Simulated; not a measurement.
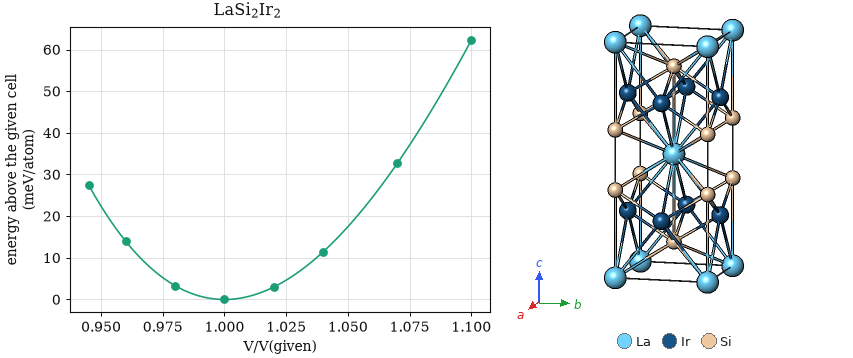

Plotted: energy above the given cell against V/V(given) for LaSi₂Ir₂, space group I4/mmm (No. 139) (cell built by us, not taken from a database). The conventional cell is drawn beside the plot.

Structure:
```
La Ir Si
1.0
    -2.07073    2.07073    5.18387
     2.07073   -2.07073    5.18387
     2.07073    2.07073   -5.18387
La Ir Si
1 2 2
Cartesian
  0.0000 0.0000 0.0000
  0.0000 2.0707 2.5919
  2.0707 0.0000 2.5919
  0.0000 0.0000 3.8606
  0.0000 0.0000 6.5072
```

How it was computed, with an electronic-structure code: plane-wave density functional theory, PAW datasets, Gaussian smearing 0.05 eV: equation of state, the given cell scaled in volume with shape and atoms relaxed at each volume (as far as symmetry leaves them free); third-order Birch-Murnaghan fit. Level: PBE, no spin polarisation.

PAW set soft_2; wave cutoff 420 eV; k mesh 10×10×10.

V(given) is 17.78 Å³/atom.

This calculation gives: equilibrium volume 17.78 Å³/atom and bulk modulus 142 GPa.

Now La is replaced by Y on all its sites, which gives YSi₂Ir₂ in the same structure. Predict the effect.

The equilibrium volume falls from 17.78 to 16.61 Å³/atom (−6.6 %) and the bulk modulus rises from 142 to 175 GPa (+23 %).

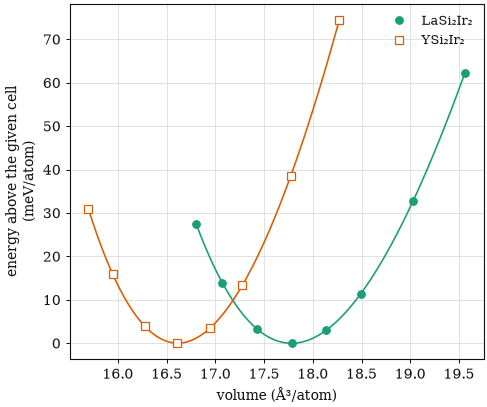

The two results together.

V0 and the bulk modulus come from third-order Birch–Murnaghan fits.

Wall times with 5 atoms in the input, where recorded: PBE fixed-volume relaxation (14 runs), 21 to 63 s each; PBE single point (2 runs), 31 to 82 s each. They ran on 4 threads of AMD EPYC (Zen 3) or Arm Neoverse V2. The times give a sense of scale, and aren't a controlled comparison. The hosts were shared, and the program was a development build.
